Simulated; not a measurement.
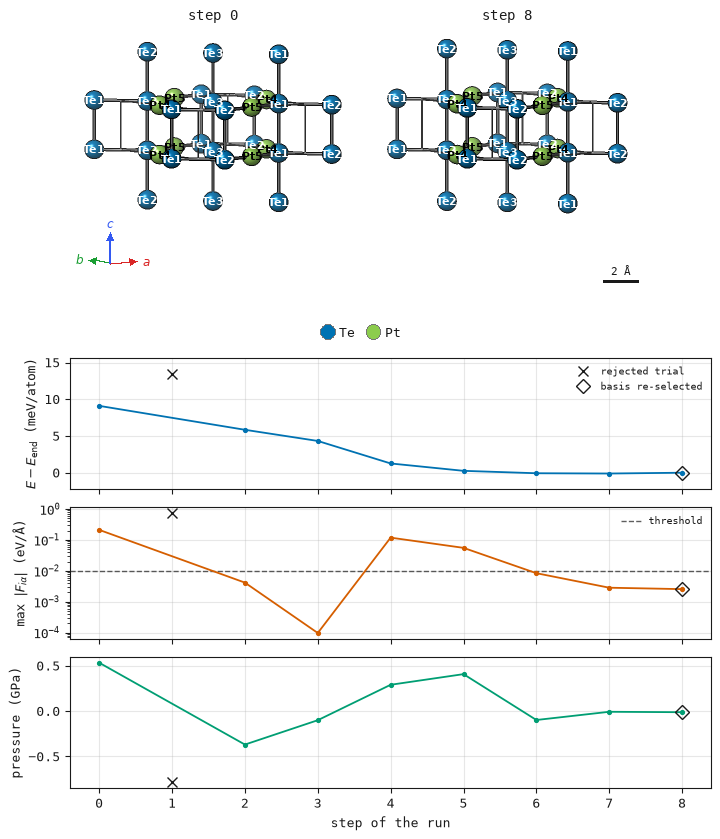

First and last geometry of a relaxation of solid Te3Pt2 (a generated structure, set up in Cmmm), with the history of the run. Style: ball-and-stick. Shown: the cell of the calculation, from a free direction.

Level of theory: DFT PBE, scalar-relativistic, plane waves, PAW. Settings: plane-wave cutoff 420 eV; k-point mesh 6 × 6 × 14; occupations gaussian; smearing width 0.1 eV; no spin polarisation; cell and atoms relaxed; force threshold 0.01 eV/Å; at most 80 steps.

> What do the curves and the structures tell?

It converged. The energy falls by 9.1 meV per atom in 6 accepted moves (8 points after the start). The largest force component goes from 0.21 to 0.0026 eV/Å. Pressure: 0.53 GPa at the start and −0.01 GPa at the end. The line search rejected the trial step at point 1 of the run, counted from 0. At 1 point the geometry stayed and the basis and grid were re-selected for the new cell (energy shift of 0.1 meV per atom at most each time). The largest moves relative to the cell, 0.019 Å, are those of Te1 and Te2. Te1 goes along [−1 1 0]. Pt stays in place. The volume changes by −2.6 %, with a = b 7.110 → 6.858 Å (−3.5 %), c 2.907 → 2.998 Å (+3.1 %), γ 101.7° → 96.1°. Some distances before and after: Te1–Te2 3.178 → 2.979 Å, Te1–Te1 2.907 → 2.998 Å, Te1–Pt4 2.530 → 2.526 Å. Among the angles between lasting bonds that change: Pt4–Te1–Pt5 125.1° → 130.3°, Te2–Te1–Pt4 117.5° → 114.8°. The space group stays Cmmm (No. 65).

The PBE cell relaxation behind this (5 atoms in its input) took 14 min of wall time on one thread of Intel Xeon at 2.5 GHz (Skylake/Cascade Lake), with a peak memory of 0.79 GiB. Launch command: `dft run input.yaml --threads 1 --pin off --max-ram 2560MiB --backend cpu --events-out ev --progress --plain --runs-dir out`. The host was shared, so the time is rough. The program was a development build.
